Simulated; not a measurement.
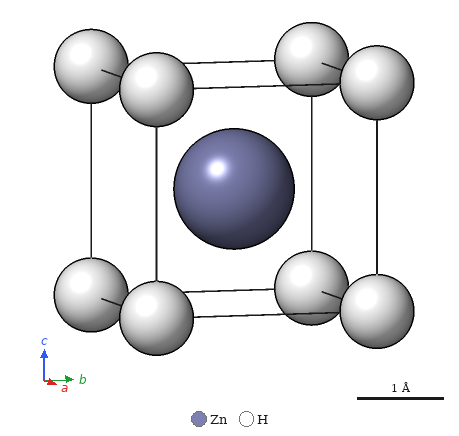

Structure drawing (spheres-only), viewed slightly off an axis. The wireframe shows the conventional unit cell. Cell: a = 2.70 Å, b = 2.70 Å, c = 2.70 Å, α = 90.00°, β = 90.00°, γ = 90.00°.

The structure comes from a random cell made by a generator, so it need not be a real form of the compound. Earlier steps of the study may have refined or changed the cell and positions. It was run through an electronic-structure code as a DFT input.

Q: Describe the crystal.

A: The stoichiometry is ZnH. It belongs to space group Pm-3m (No. 221) and has a primitive cubic lattice. Its structure type: caesium chloride (CsCl, B2) type. The cell has 2 atoms, namely 1 Zn, 1 H.

The numbers come from DFT PBE, scalar-relativistic, plane waves, PAW, using plane waves up to 420 eV, a 20×20×20 mesh of k-points, Gaussian smearing of 0.1 eV, no spin polarisation.

Q: What is the electronic character?

A: No gap: in this calculation bands cross the Fermi level.

Q: How charged are the atoms, by the Bader scheme?

A: Zn +0.32 e; H -0.32 e.

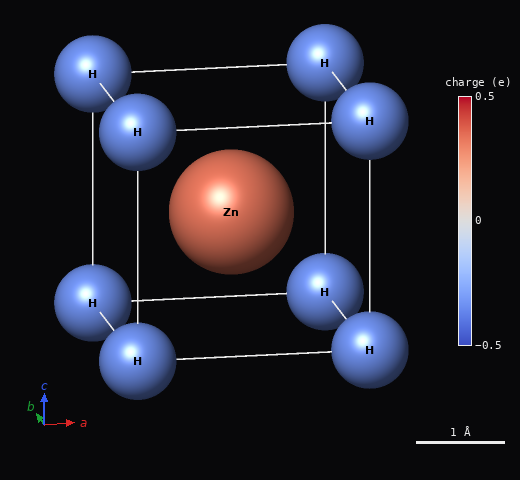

The atoms coloured by those charges. The run's cell of 2 atoms is drawn.

Q: Is the structure in equilibrium?

A: Yes. All forces vanish to within 0.01 eV/Å. The pressure is 0.0 GPa, close to zero.

Timing: the PBE single point behind this (2 atoms in its input) needed 19 s of wall time on one thread of Arm Neoverse V1, with a peak memory of 0.34 GiB. Launch command: `dft run input.yaml --threads 1 --pin off --max-ram 2048MiB --backend cpu --events-out ev --progress --plain --runs-dir out`. The host was shared with other jobs. The program was a development build.
